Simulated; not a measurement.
System: NiSe₂, space group Fm-3m (No. 225), 3 atoms in the cell, fluorite type.

Space group Fm-3m (No. 225). a = 5.896 Å, b = 5.896 Å, c = 5.896 Å, α = 90.00°, β = 90.00°, γ = 90.00°
```csv
atom,site,symmetry,x,y,z
Ni,4a,m-3m,0.0000,0.0000,0.0000
Se,8c,-43m,0.2500,0.7500,0.7500
```

Method: DFT PBE+U, scalar-relativistic, plane waves, PAW, Ueff = 7 eV on Ni d, spin-polarised, 6×6×6 k mesh, 420 eV cutoff, Gaussian smearing of 0.05 eV.

How will the Ni d shell be filled?

Counting eigenvalues over 0.6 as filled, Ni has 9 filled d states (d⁹), 5 up and 4 down; the eigenvalues sum to 8.6. The small eigenvalues come from mixing with neighbours' orbitals.

Start of the run: random orbitals: pairs, high filling. Such runs often end in metastable states, so this need not be the lowest one. The shell occupations typed at the start changed during the run. The occupations of the open shells lower the symmetry of the state. The cell is at 16 GPa in this functional.

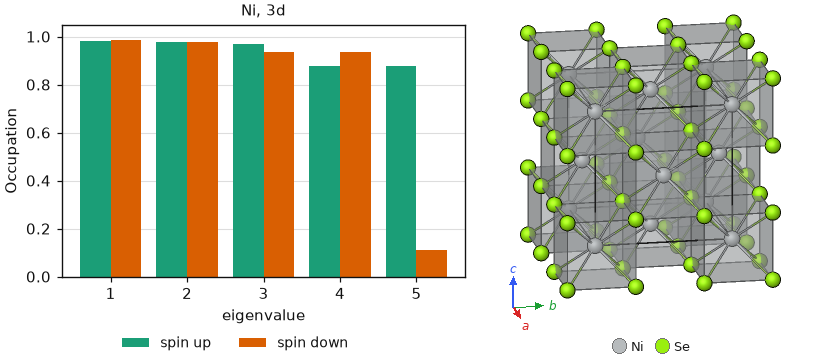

Eigenvalues of the local occupation matrix of the d shell (Löwdin-orthogonalised atomic projectors). The structure is drawn too.

The run behind this (3 atoms in its input) needed 34 s of wall time on 2 threads of Arm Neoverse V1, with a peak memory of 0.47 GiB. The command was `dft run input.yaml --threads 2 --pin off --max-ram 3072MiB --backend cpu --events-out ev --progress --plain --runs-dir out`. The host was shared, so the time is rough. The program was a development build.
